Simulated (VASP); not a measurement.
```xyz
4
Lattice="2.2866 -2.2866 0.0000 2.2866 2.2866 0.0000 0.0000 0.0000 4.5528" Properties=species:S:1:pos:R:3 pbc="T T T"
Zn    0.0000    0.0000    0.0000
Zn    2.2866    0.0000    2.2764
O     1.1433    1.1433    1.1382
O     1.1433   -1.1433    3.4146
```

Space group I-4m2; started from the zincblende prototype, which need not be the ambient phase; changed on purpose from its base cell (biaxial xy strain +0.5%).

The calculation used VASP, DFT, r2SCAN, plane waves, PAW.

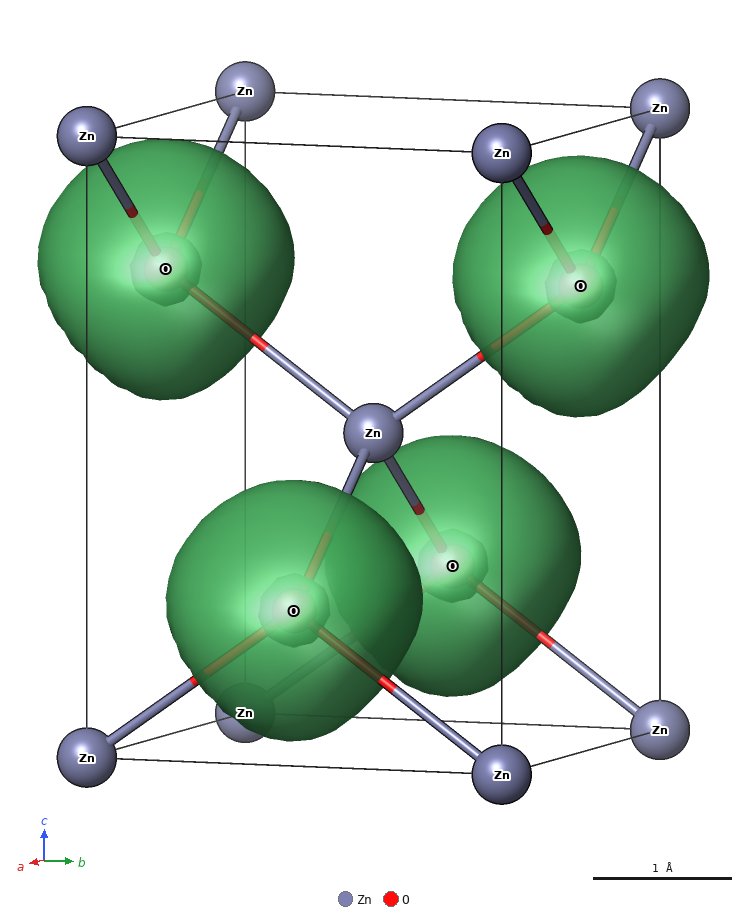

ZnO. Isosurface of the ELF at 0.6 (green), seen slightly off an axis. Core shells and regions of very low density are left out. Sticks mark near contacts.

In a PAW calculation such maps are meaningful between the atoms, not at the nuclei.

### What do the ELF domains correspond to?

The ELF exceeds this value in two regions wrapped around O (the valence shell of each), counted in one cell of 4 atoms. Any copies at cell faces, edges or corners count once.

Values along the shortest contacts:
Zn–O (1.98 Å): the ELF peaks at about 0.85 in the valence shell of O, 0.6 Å from its nucleus, and is about 0.25 at the midpoint (no localised pair shows between them).

### Does the calculation make it a metal, or give it a gap?

It is gapped, with a Kohn–Sham gap of 1.1 eV on the k-point mesh (the band edges may lie off the mesh, which would make the gap smaller).

The r2SCAN single point behind this (2 atoms in its input) took 46 s of wall time on one MPI rank of Intel Xeon 6975P-C. Command: `mpirun -np 1 vasp_std`. The host was shared with other jobs, which can slow a run.
